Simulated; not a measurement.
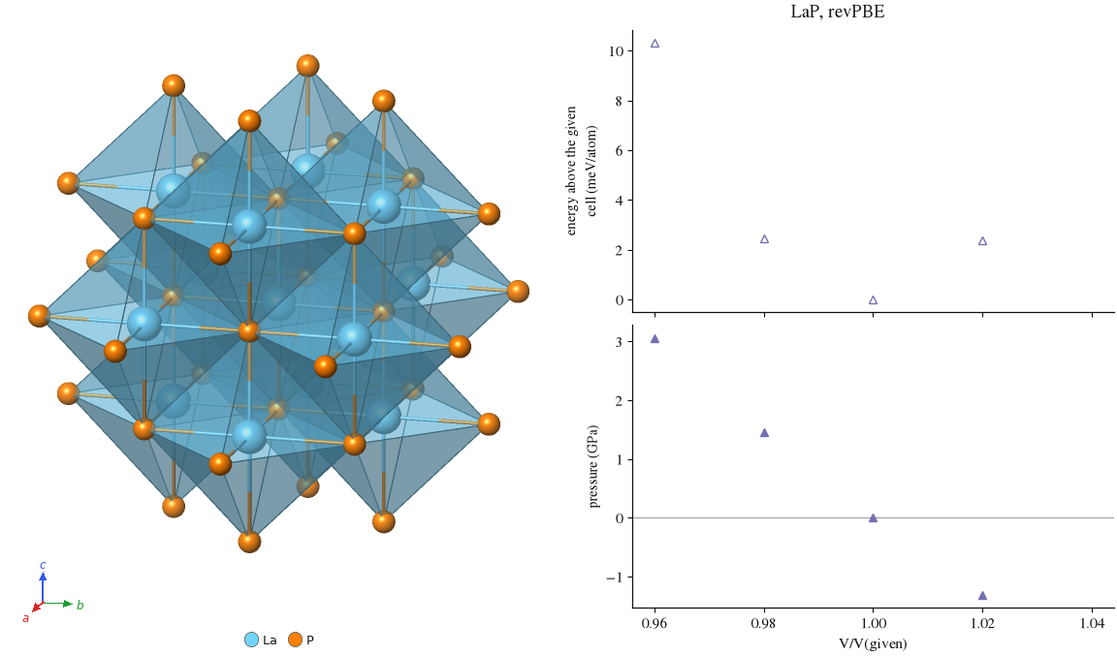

The figure shows the energy above the given cell and pressure against V/V(given) for LaP, space group Fm-3m (No. 225) (cell built by us, not taken from a database). The conventional cell is drawn beside the plot.

Cell as given: a = 4.305 Å, b = 4.305 Å, c = 4.305 Å, α = 60.00°, β = 60.00°, γ = 60.00°; 2 atoms.

How it was computed, with an electronic-structure code: plane-wave density functional theory, PAW datasets, Gaussian smearing 0.05 eV: equation of state, the given zero-pressure cell scaled in volume with shape and atoms relaxed (as far as symmetry leaves them free). Level: revPBE, no spin polarisation. The state reached is without moments.

exact exchange fraction 0; fraction rule fixed; exchange screening 0 1/Å; wave cutoff 420 eV; k mesh 8×8×8.

V(given) is 28.21 Å³/atom.

The point at V/V(given) 1.04 is left out of the plot. What does the calculation give there?

```tsv
V/V(given)	energy above the given cell (meV/atom)	pressure (GPa)
1.04	9.09	-2.49
```

Caveats: no spin-orbit coupling, which matters for these elements.

Timing: 5 of the runs behind this (revPBE single point; inputs of 2 atoms) took 0.6 to 0.63 s of wall time each (median 0.61 s), on 4 threads of Arm Neoverse V1. Launch command: `dft run input.yaml --threads 4 --pin off --max-ram 6144MiB --backend cpu --events-out ev --progress --plain --runs-dir out`. The hosts were shared, and the program was a development build.
